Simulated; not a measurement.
System SnCl₂ (space group P-3m1, No. 164); source of the atomic positions: the input geometry of an electronic-structure calculation (not necessarily at equilibrium); the starting structure was generated, so it need not be a known form of this composition.

```yaml
crystal:
  lattice:
    - [4.23027, 0.00000, 0.00000]
    - [-2.11514, 3.66353, 0.00000]
    - [0.00000, 0.00000, 5.73427]
  atoms:
    - { symbol: Sn, position: [0.00000, 0.00000, 0.00000] }
    - { symbol: Cl, position: [0.33333, 0.66667, 0.25955] }
    - { symbol: Cl, position: [0.66667, 0.33333, 0.74045] }
```

Describe how the polyhedra about Sn are linked (bonds: Cl–Sn below 3.2 Å).

Sn: SnCl6 octahedron, sharing edges with six neighbours.

They form layers of edge-sharing octahedra parallel to (001).

Centre to centre across a shared edge: 4.23 Å.

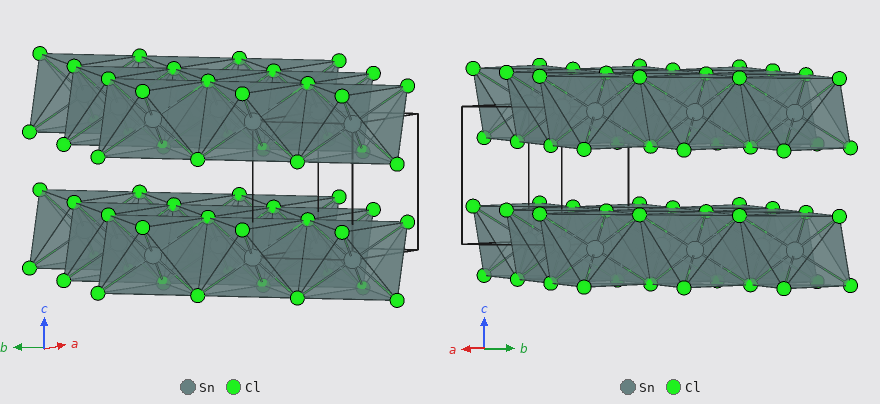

Polyhedra are drawn about Sn (bonds: Cl–Sn below 3.2 Å); other atoms are plain spheres. Two views of the same piece.

Time and hardware: the HSE06 single point behind this (3 atoms in its input) needed 31 s of wall time on 4 threads (processor not recorded). Launch command: `dft run input.yaml --threads 4 --pin off --max-ram 3686MiB --backend cpu --events-out ev --progress --plain --runs-dir out`. The program was a development build.
